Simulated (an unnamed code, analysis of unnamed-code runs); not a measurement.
# SrCl2(111): segregation of Rb_Sr, part 2 of 3

How does the energy of Rb_Sr change with depth under the (111) face of SrCl2? Model: a cell of 36 host atoms with 1 Sr taken out and 1 Rb put in, a symmetric slab with vacuum.

unnamed code; plane-wave PAW DFT, PBE and LDA; a slab with vacuum, neutral defects.

So far. Step 2 (The clean slab): On a dense mesh the slab's energy differs by under 1 meV an atom, so the sampling is kept; the layers are compared at one sampling, where most of this error should cancel, which was not tested. Step 3 (Does the supercell reconstruct?): Atoms end at most 0.01 Å from the small cell's positions, so the small cell's structure is at least a local minimum.

## Step 4: The defect, layer by layer

Level of this step: plane-wave PAW DFT, PBE, periodic cell with vacuum; relaxation of a neutral defect in a slab (unnamed code).

Each layer's defect is relaxed from random displacements. Layer 1 is shown in full.

Contents of layer1_M1.relax/input.yaml:

```yaml
crystal:
  lattice:
    - [9.89878, 0.0, 0.0]
    - [4.94939, 8.572596, 0.0]
    - [0.0, 0.0, 23.0]
  atoms:
    - { symbol: Sr, position: [0.00122933, -0.00168847, 0.67722253] }
    - { symbol: Sr, position: [0.33455489, 0.33169269, 0.32348153] }
    - { symbol: Sr, position: [0.16787821, 0.16521412, 0.50044702] }
    - { symbol: Cl, position: [0.16813183, 0.1651347, 0.36774934] }
    - { symbol: Cl, position: [0.00122762, -0.00142436, 0.54527649] }
    - { symbol: Cl, position: [0.33486708, 0.33175101, 0.72637425] }
    - { symbol: Cl, position: [0.33449342, 0.33191882, 0.4555984] }
    - { symbol: Cl, position: [0.1681372, 0.16510922, 0.633063] }
    - { symbol: Cl, position: [0.00116357, -0.00150194, 0.27467444] }
    - { symbol: Sr, position: [0.00137286, 0.49823746, 0.67731257] }
    - { symbol: Sr, position: [0.33484122, 0.83158001, 0.32366432] }
    - { symbol: Sr, position: [0.16767738, 0.66532162, 0.50036184] }
    - { symbol: Cl, position: [0.16780437, 0.66490264, 0.36775397] }
    - { symbol: Cl, position: [0.00138317, 0.49830535, 0.5452721] }
    - { symbol: Cl, position: [0.3347931, 0.83174436, 0.72619213] }
    - { symbol: Cl, position: [0.33460604, 0.83166428, 0.45551411] }
    - { symbol: Cl, position: [0.16786722, 0.66508214, 0.63302593] }
    - { symbol: Cl, position: [0.00119094, 0.4983974, 0.27444322] }
    - { symbol: Sr, position: [0.50135573, -0.00144321, 0.67731728] }
    - { symbol: Sr, position: [0.83459185, 0.33199564, 0.32360745] }
    - { symbol: Sr, position: [0.66764824, 0.16558297, 0.50048507] }
    - { symbol: Cl, position: [0.66761462, 0.16535262, 0.36779544] }
    - { symbol: Cl, position: [0.50136236, -0.0015503, 0.54522303] }
    - { symbol: Cl, position: [0.83468426, 0.33168272, 0.72621467] }
    - { symbol: Cl, position: [0.83463157, 0.33190106, 0.45549244] }
    - { symbol: Cl, position: [0.66790942, 0.16508637, 0.63310927] }
    - { symbol: Cl, position: [0.5015296, -0.0017847, 0.27449458] }
    - { symbol: Rb, position: [0.50130467, 0.4985189, 0.67728553] }
    - { symbol: Sr, position: [0.83456199, 0.83201377, 0.32353937] }
    - { symbol: Sr, position: [0.66806824, 0.66515053, 0.50052584] }
    - { symbol: Cl, position: [0.66818147, 0.66515793, 0.36780046] }
    - { symbol: Cl, position: [0.50127201, 0.49871085, 0.54534178] }
    - { symbol: Cl, position: [0.83473929, 0.83173698, 0.72634743] }
    - { symbol: Cl, position: [0.83466294, 0.83192315, 0.45558813] }
    - { symbol: Cl, position: [0.66817536, 0.66510273, 0.63305714] }
    - { symbol: Cl, position: [0.50120402, 0.49866387, 0.27466861] }
basis:
  ecutwfc: 420
  xc_grid: 2
hamiltonian:
  xc: pbe
kpoints:
  mp_grid: { grid: [2, 2, 1] }
magnetization:
  spin_polarized: true
  initial_magnetization: 1
  spin_locking: { lock_magnetization: hard }
scf:
  occupations: { method: fermi_dirac, width: 0.01 }
  max_iter: 100
output:
  forces: true
relax:
  f_tol: 0.03
  max_steps: 90
  random_displacement: { amplitude: 0.05, seed: 6723 }
```

Started as:

```sh
> dft run input.yaml --threads 4 --pin off --max-ram 10362MiB --backend cpu --events-out ev --progress --plain --runs-dir out
```

Numbers of over 12 decimals in the logs are rounded to 6 here.

What it wrote:

```text
[...]
Crystal: 36 atoms, lattice volume = 1951.740 Å³
Basis set: ecut = 420 eV, 38177 PW (Γ), exchange–correlation on 144×144×320 points (8 copies of the dense FFT grid, shifted against one another)
Bands: 180, of which v1, the nominal top of the filled ones, is band 144 counted from 1 (143 counted from 0)
Symmetry: 1 space group operations
k-points: 4
[...]
Starting moments: Σ|m| = 1 μB on 36 of 36 sites
[...]
SCF iter   1: F=—  HF=-68249.559537 eV  |F-HF|=—  |Δ(HF+E_count)|=         —  Δρ=1.02e-2 (↑1.02e-2 ↓9.69e-3)  dr2=1.73e1  dr2_m=1.49e-2  M=1.000 μB ∫|m|=1.013 μB  β_m=0.30  ethr=3.10e-3  ⟨swp⟩=15.0  Hψ=9223  notcnv=0  defer=71
[...]
spin=Collinear: LDOS preconditioning applied to the charge; magnetization (m = ρ↑ − ρ↓) channel mixes plain (no charge-response kernel on spin).
SCF iter   2: F=—  HF=-68246.663274 eV  |F-HF|=—  |Δ(HF+E_count)|=    2.90e0  Δρ=6.66e-3 (↑6.66e-3 ↓6.20e-3)  dr2=7.06e0  dr2_m=1.35e-2  M=1.000 μB ∫|m|=1.026 μB  β_m=0.55  ethr=3.10e-3  ⟨swp⟩=3.9  Hψ=2395  notcnv=0  defer=226
[...]
SCF iter  39: F=-68245.277155 eV  HF=-68245.277157 eV  |F-HF|=2.81e-6  |Δ(HF+E_count)|=   3.91e-7  Δρ=4.32e-6 (↑3.35e-6 ↓4.32e-6)  dr2=3.26e-6  dr2_m=3.62e-8  M=1.000 μB ∫|m|=1.038 μB  ethr=2.67e-9  ⟨swp⟩=3.0  Hψ=2974  notcnv=0
at 2 of the mixer's solves, the last at iteration 16, it left a direction of its history that read negative out of its fit and stepped the other way along it
SCF 1 converged in 39 iterations: F = -68245.277155 eV  dr2 = 3.26e-6
[...]
relax step   1: F+E_penalty+E_count = -68245.27715465 eV  Δ(F+E_penalty+E_count) = +0.000e0 eV  max|allowed force component| = 6.943e-1 eV/Å  Δτ_max = 0.0000 Å  (39 SCF iters, dr2 threshold 2.25e-5 eV, accepted)
[...]
relax step   2: F+E_penalty+E_count = -68245.76753375 eV  Δ(F+E_penalty+E_count) = -4.904e-1 eV  max|allowed force component| = 2.732e-1 eV/Å  Δτ_max = 0.1972 Å  (34 SCF iters, dr2 threshold 3.01e-5 eV, accepted)
[...]
relax step   4: F+E_penalty+E_count = -68245.93325726 eV  Δ(F+E_penalty+E_count) = -2.162e-2 eV  max|allowed force component| = 3.346e-2 eV/Å  Δτ_max = 0.2000 Å  (21 SCF iters, accepted)
[...]
relax step   5: F+E_penalty+E_count = -68245.93570046 eV  Δ(F+E_penalty+E_count) = -2.443e-3 eV  max|allowed force component| = 2.774e-2 eV/Å  Δτ_max = 0.0366 Å  (39 SCF iters, accepted)
SCF converged after 39 iterations
Stability checked in part: among states of this total moment the steps that led to this state did not find it unstable. No probe was made; neither looks for a lower state of another moment (fixed_total_moment; see scf.lower_state_search)
Magnetization: 1.0000 μB (144.0000 up, 143.0000 down)
Absolute magnetization: 1.0393 μB (∫|ρ↑−ρ↓|, with the PAW one-centre terms)
[...]
Per-site moments (μB) at R_I (Å): [(-0.000694972, 1.220858), (-9.006534261342904e-5, 1.245093), (0.000197717, 1.226477), [... 33 left out ...]
Free energy (F): -68245.935700 eV
[...]
Internal energy: -68245.926684 eV  (E = F + TS)
E sigma→0 (E₀):  -68245.931192 eV
Entropy (-TS):   -0.009016 eV (-0.250 meV/atom)
Fermi energy:    -1.910490 (↑ 0.685080, ↓ -1.910759) eV
[...]
--- Forces (eV/Å), atoms counted from 1 ---
  atom   1  Sr     0.00502969     0.00266700     0.00840117
  atom   2  Sr    -0.00057037    -0.00078472    -0.02773636
  atom   3  Sr     0.00210134    -0.00067631     0.01415752
  atom   4  Cl    -0.00195496     0.00222084     0.01076986
  atom   5  Cl    -0.00398746    -0.00080232     0.00221672
  atom   6  Cl     0.00622149     0.00434974    -0.00416525
  atom   7  Cl    -0.00159763    -0.00149111     0.00932580
  atom   8  Cl    -0.00099287     0.00075766    -0.02704870
  atom   9  Cl    -0.00541110     0.00202272     0.01441624
  atom  10  Sr     0.00168737    -0.00699298     0.00612475
  atom  11  Sr    -0.00053107     0.00086467    -0.02749597
  atom  12  Sr    -0.00570729     0.00239817    -0.01894288
  atom  13  Cl    -0.00280966     0.00132547     0.00836051
  atom  14  Cl    -0.00162578     0.00358125     0.00284991
[...]
atom  32  Cl    -0.00051081    -0.00006906     0.00809156
  atom  33  Cl     0.00039196    -0.00331330    -0.00827670
  atom  34  Cl     0.00030777     0.00066676     0.00340968
  atom  35  Cl     0.00126243    -0.00038521     0.00738811
  atom  36  Cl     0.00259896    -0.00268243     0.01650253
  max |Σ_I F_I| component: 2.78e-6 eV/Å
--- Relaxed structure (5 steps of the walk, 5 accepted, 0 SCFs on fresh bases) ---
  F+E_penalty+E_count = -68245.93570046 eV   max|allowed force component| = 2.774e-2 eV/Å
  atoms:
    - { symbol: Sr, position: [0.003063, 0.001858, 0.676112] }
    - { symbol: Sr, position: [0.334306, 0.332655, 0.321923] }
    - { symbol: Sr, position: [0.166984, 0.165490, 0.496008] }
    - { symbol: Cl, position: [0.167125, 0.165347, 0.364435] }
    - { symbol: Cl, position: [0.000493, -0.001043, 0.542472] }
    - { symbol: Cl, position: [0.311200, 0.310198, 0.732788] }
    - { symbol: Cl, position: [0.333511, 0.331893, 0.453157] }
    - { symbol: Cl, position: [0.166905, 0.165641, 0.625281] }
    - { symbol: Cl, position: [0.000393, -0.001822, 0.272932] }
    - { symbol: Sr, position: [0.002928, 0.493360, 0.676156] }
    - { symbol: Sr, position: [0.334437, 0.830835, 0.321918] }
    - { symbol: Sr, position: [0.168760, 0.664619, 0.500999] }
    - { symbol: Cl, position: [0.167945, 0.664955, 0.366388] }
    - { symbol: Cl, position: [0.000492, 0.498557, 0.542467] }
    - { symbol: Cl, position: [0.311072, 0.877056, 0.732869] }
    - { symbol: Cl, position: [0.333508, 0.832517, 0.453139] }
    - { symbol: Cl, position: [0.156311, 0.670887, 0.633084] }
    - { symbol: Cl, position: [0.000351, 0.499260, 0.272898] }
    - { symbol: Sr, position: [0.494328, 0.001912, 0.676186] }
    - { symbol: Sr, position: [0.832524, 0.332643, 0.321904] }
    - { symbol: Sr, position: [0.666177, 0.167204, 0.500954] }
    - { symbol: Cl, position: [0.666629, 0.166139, 0.366289] }
    - { symbol: Cl, position: [0.500029, -0.001058, 0.542472] }
[...]
- { symbol: Rb, position: [0.500074, 0.499205, 0.701810] }
    - { symbol: Sr, position: [0.833945, 0.832021, 0.323135] }
    - { symbol: Sr, position: [0.666191, 0.664533, 0.500965] }
[...]
- { symbol: Cl, position: [0.500437, 0.498766, 0.541667] }
    - { symbol: Cl, position: [0.833246, 0.832713, 0.727781] }
    - { symbol: Cl, position: [0.833711, 0.832109, 0.454241] }
    - { symbol: Cl, position: [0.672159, 0.670965, 0.633109] }
    - { symbol: Cl, position: [0.500255, 0.498848, 0.271940] }
```

It took 13 min on 4 threads of Arm Neoverse V1, shared host; peak memory 6.8 GiB.

Relaxation path:

```csv
step,energy less that of the first step (eV),largest force component (eV/Å)
1,0.0000,0.6943
2,-0.4904,0.2732
3,-0.6345,0.0881
4,-0.6561,0.0335
5,-0.6585,0.0277
```

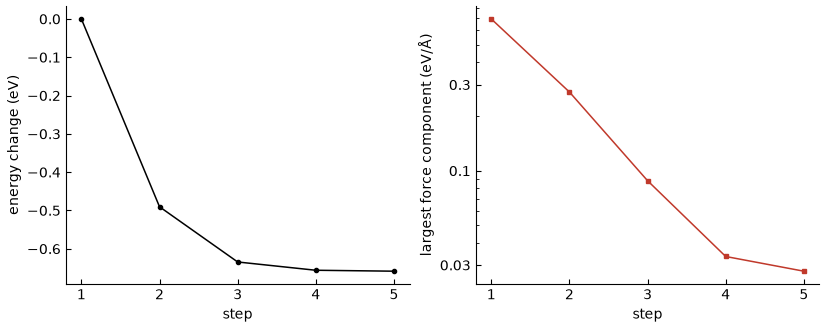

Energy and largest force along the relaxation.

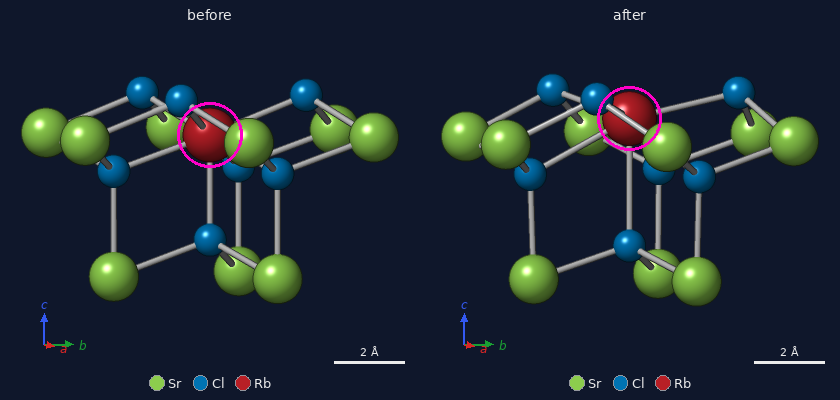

Before and after: the atoms that start within 5 Å of the centre. Rb28, which moves most, is ringed if it is among them.

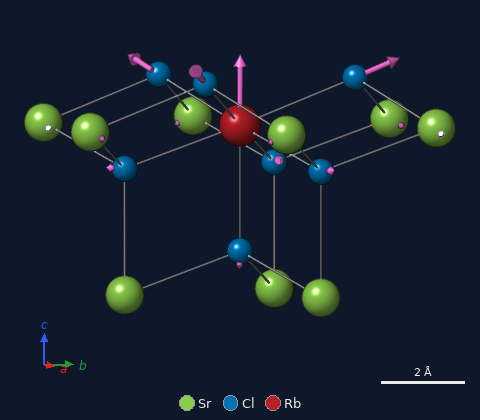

Displacements in the relaxation from the typed sites near the centre, exaggerated, the mean shift taken out; the longest in the cell stands for 0.57 Å.

The atoms that moved most (Å, from the sites as typed, ahead of the random displacement, the mean shift of all atoms taken out):

```csv
atom,dx,dy,dz,length
Rb28,-0.001,0.003,0.570,0.570
Cl15,-0.003,0.385,0.160,0.417
Cl24,0.332,-0.190,0.160,0.414
Cl6,-0.333,-0.188,0.154,0.412
Cl8,-0.002,0.001,-0.173,0.173
Sr3,0.000,-0.001,-0.096,0.096
Cl17,-0.078,0.047,0.007,0.091
Cl35,0.076,0.047,0.007,0.090
```

The relaxed structure:

```xyz
36
Lattice="9.8988 0.0000 0.0000 4.9494 8.5726 0.0000 0.0000 0.0000 23.0000" Properties=species:S:1:pos:R:3
Sr    0.0395    0.0159   15.5506
Sr    4.9557    2.8517    7.4042
Sr    2.4720    1.4187   11.4082
Cl    2.4727    1.4175    8.3820
Cl   -0.0003   -0.0089   12.4769
Cl    4.6158    2.6592   16.8541
Cl    4.9440    2.8452   10.4226
Cl    2.4720    1.4200   14.3815
Cl   -0.0051   -0.0156    6.2774
Sr    2.4708    4.2294   15.5516
Sr    7.4226    7.1224    7.4041
Sr    4.9600    5.6975   11.5230
Cl    4.9536    5.7004    8.4269
Cl    2.4724    4.2739   12.4767
Cl    7.4201    7.5186   16.8560
Cl    7.4218    7.1368   10.4222
Cl    4.8678    5.7512   14.5609
Cl    2.4745    4.2800    6.2767
Sr    4.9027    0.0164   15.5523
Sr    9.8874    2.8516    7.4038
Sr    7.4219    1.4334   11.5219
Cl    7.4211    1.4242    8.4246
Cl    4.9444   -0.0091   12.4769
Cl   10.2277    2.6562   16.8568
Cl    9.8998    2.8450   10.4219
Cl    7.4210    1.3297   14.5616
Cl    4.9498   -0.0136    6.2762
Rb    7.4209    4.2795   16.1416
Sr   12.3730    7.1326    7.4321
Sr    9.8835    5.6968   11.5222
Cl    9.8914    5.7013    8.4250
Cl    7.4223    4.2757   12.4583
Cl   12.3695    7.1385   16.7390
Cl   12.3712    7.1333   10.4475
Cl    9.9744    5.7519   14.5615
Cl    7.4209    4.2764    6.2546
```

Neighbours of Rb28 at the end:

```csv
atom,distance (Å)
Cl6,3.317
Cl15,3.317
Cl24,3.320
Cl17,3.344
Cl35,3.344
Cl26,3.346
Cl32,3.683
Sr19,4.983
Sr1,4.983
Sr10,4.984
```

All relaxations:

```csv
layer,depth (Å),moment (μB),outcome,structures computed,largest displacement from the input (Å),time
1,1.13,1,converged,5,0.57,13 min
2,5.20,1,converged,4,0.23,4.8 min
```

The relaxation ends 18 meV an atom lower than the displaced start, with a largest force component of 0.028 eV/Å.

[end of part 2 of 3]

[Logs are printed without paths, hosts, clocks, repeated set-up lines and the standing remarks that a program may print on its own settings, such as how far it seeks lower states.]

[Hosts, paths, dates, database ids (printed as entryN), source tags and the programs' standing remarks are cut or masked in the printed files.]

[Maps of the electrostatic potential energy from the unnamed code leave out the sawtooth potential of an applied field or a dipole correction, so their vacuum need not be flat.]
